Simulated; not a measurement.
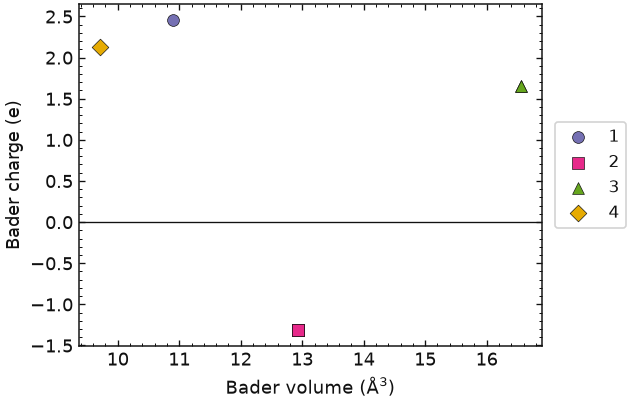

Bader charges of the atoms (positive: electrons lost), against the volumes of their basins.

System: Sr2YReO6, space group Fm-3m, 10 atoms in the cell; a = 5.70 Å, b = 5.70 Å, c = 5.70 Å, α = 60.00°, β = 60.00°, γ = 60.00°.

Level of theory: DFT with HSE06, PAW plane waves, no spin polarisation, 2×2×2 k mesh, 420 eV cutoff.

Q: Which number is which element?

A: 1 is Re; 2 is O; 3 is Sr; 4 is Y. The Bader charges are Re +2.46 e, Y +2.13 e, Sr +1.65 e and O −1.32 e.

The structure was built from a prototype or by substitution, so it need not be a known phase. The atoms aren't at rest in this cell (largest force 5.7 eV/Å), so the relaxed material can differ. The cell is at 9 GPa in this functional. Spin-orbit coupling is left out, which matters for Re.

Time and hardware: the run behind this (10 atoms in its input) took 37 s (wall time) on 2 threads (processor not recorded). The program was a development build.
